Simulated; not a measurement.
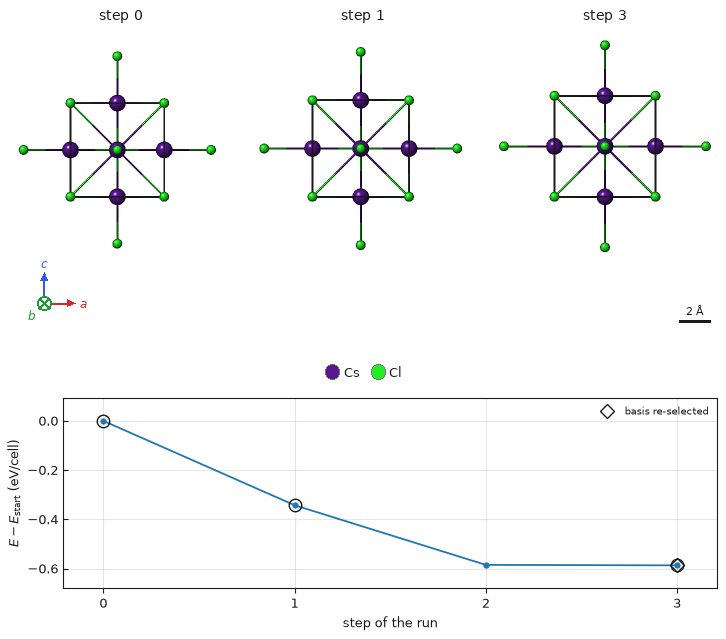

Frames of a relaxation of crystalline Cs3Cl2 (a generated structure, set up in Pm-3m) (coarse preliminary run), marked on the history of the run. Style: ball-and-stick. Shown: the cell of the calculation, along the b axis.

Method: DFT PBE, scalar-relativistic, plane waves, PAW. (plane-wave cutoff 420 eV; k-point mesh 4 × 4 × 4; occupations gaussian; smearing width 0.1 eV; no spin polarisation; cell and atoms relaxed; force threshold 0.04 eV/Å; at most 70 steps)

Q: What happens along the run?

A: The atoms keep their places relative to the cell (all moves are under 0.005 Å). Cell: a = b = c 6.185 → 6.665 Å (+7.8 %). Volume +25.1 %. Near-neighbour distances that change, for instance: Cl–Cs 4.374 → 4.713 Å, Cl–Cs 3.093 → 3.333 Å. The space group stays Pm-3m (No. 221). After 2 accepted moves (3 points after the start) the energy has fallen by 0.587 eV per cell of the calculation. All forces vanish by symmetry, so only the cell relaxes. The pressure goes from 3.21 to 0.40 GPa. The SCF was repeated once at an unchanged geometry on a basis and grid sized afresh for the cell, which shifted the energy by 1.9 meV per cell of the calculation at most. Energy changes below include the shifts from bases selected anew. From step 0 to 1: volume +9.3 %, energy −0.342 eV per cell of the calculation. From step 1 to 3: volume +14.5 %, energy −0.244 eV per cell of the calculation.

| step | E − E(0), meV/atom | pressure, GPa | volume, Å³/atom | note |
| --- | --- | --- | --- | --- |
| 0 | 0.00 | 3.21 | 47.330 |  |
| 1 | -68.50 | 1.85 | 51.729 |  |
| 2 | -116.97 | 0.38 | 59.227 |  |
| 3 | -117.35 | 0.40 | 59.227 | same geometry, new basis |

Run time: the PBE cell relaxation behind this (5 atoms in its input) took 14 s of wall time on one thread of Intel Xeon 6975P-C (Granite Rapids). Command: `dft run input.yaml --threads 1 --pin off --max-ram 2048MiB --backend cpu --events-out ev --progress --plain --runs-dir out`. The host was shared with other jobs. The program was a development build.
